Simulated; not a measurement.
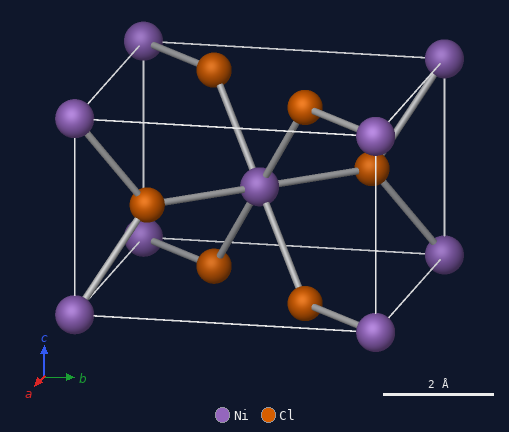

Ball-and-stick drawing of the structure, looking slightly off an axis. The parallelepiped is the conventional unit cell. Cell: a = 5.66 Å, b = 5.66 Å, c = 3.72 Å, α = 90.00°, β = 90.00°, γ = 90.00°.

Provenance: a generated cell, made by putting these elements into a known structure type (the compound may or may not exist in this form); not relaxed. It was run through an electronic-structure code as a DFT input.

**Describe the arrangement of the atoms.**

Formula: NiCl$_{2}$. It belongs to space group P4_2/mnm (No. 136) and has a primitive tetragonal lattice. In terms of structure types, this is rutile. It has 6 atoms to the cell (2 Ni, 4 Cl). The Ni atoms are each bonded to six Cl in a distorted octahedral arrangement at about 2.4 Å. Around each Cl lie three Ni at about 2.4 Å. The bonds build a three-dimensional framework.

The numbers come from DFT, PAW plane waves, r2SCAN, using wavefunction cutoff 500 eV, a 3×3×5 grid in reciprocal space, Gaussian smearing of 0.041 eV, collinear spins.

**Which atoms carry magnetic moments in this run, and how do they order?**

The state reached is antiferromagnetic. Sizes: Ni 1.6 μB; net moment 0.0 μB in the run's cell of 6 atoms.

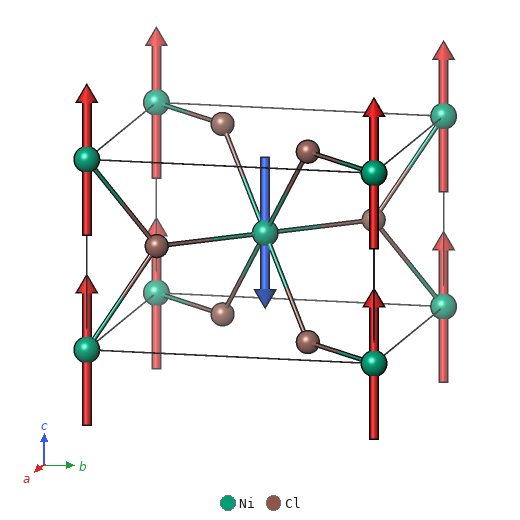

Site moments above 0.25 μB as arrows, small induced ones on non-metal atoms left out (red along the largest or up, blue against, purple across). The run's cell of 6 atoms is drawn.

**How large a gap does the method give, if there is one?**

A semiconductor at this level, with a gap of 2.03 eV on the k-mesh.

**What net charge does each kind of atom have (Bader)?**

Ni +1.15 e; Cl -0.58 e.

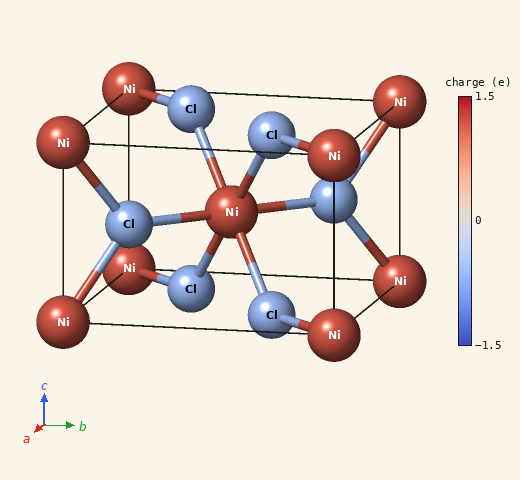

The atoms coloured by those charges. The run's cell of 6 atoms is drawn.

**Is the structure in equilibrium?**

No. The largest force is 0.04 eV/Å, on Cl. The pressure is -2.9 GPa, so the cell would contract. The stress isn't hydrostatic: its largest component is 5.2 GPa in size.

Timing: the run behind this (6 atoms in its input) took 53 s (wall time) on one thread (processor not recorded). The program was a development build.
